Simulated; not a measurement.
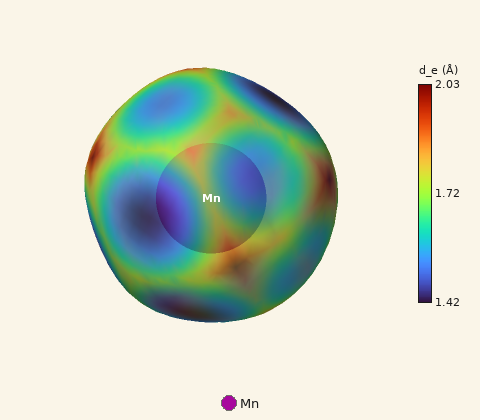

Hirshfeld surface computed for one Mn atom in Mn (P6_3/mmc), coloured by d_e.

The surface is where the fragment's share of the procrystal density (the sum of the densities of spherically averaged neutral Hartree-Fock atoms) equals one half. d_i and d_e are the distances from the surface to the nearest nucleus inside and outside.

Source of the atomic positions: the geometry relaxed with DFT, r2SCAN, plane waves (500 eV) with PAW, scalar-relativistic; the starting structure was generated, so it need not be a known form of this composition.

```
Mn
1.0
     2.82816    0.00000    0.00000
    -1.41408    2.44926    0.00000
     0.00000    0.00000    4.27853
Mn
2
Cartesian
  0.0000 1.6328 1.0696
  1.4141 0.8164 3.2089
```

> What is the shortest distance from the fragment to an atom outside it?

Mn–Mn, 2.69 Å.

> How is the surface shared among contacts (nearest atom inside ··· nearest atom outside)?

Mn···Mn 100 %. The surface faces 12 neighbours with more than 2 % of its area each: 12 Mn.

> Give the size and shape of the surface.

It encloses about 9.8 Å³, has an area of about 22 Å² and a globularity of 1.00 (1 for a sphere).

The r2SCAN relaxation behind this (2 atoms in its input) took 7.1 min on one thread of Intel Xeon Platinum 8259CL (Skylake/Cascade Lake). Launch command: `dft run input.yaml --threads 1 --pin off --max-ram 3584MiB --backend cpu --events-out ev --progress --plain --runs-dir out`. The host was shared, so the time is rough. The program was a development build.
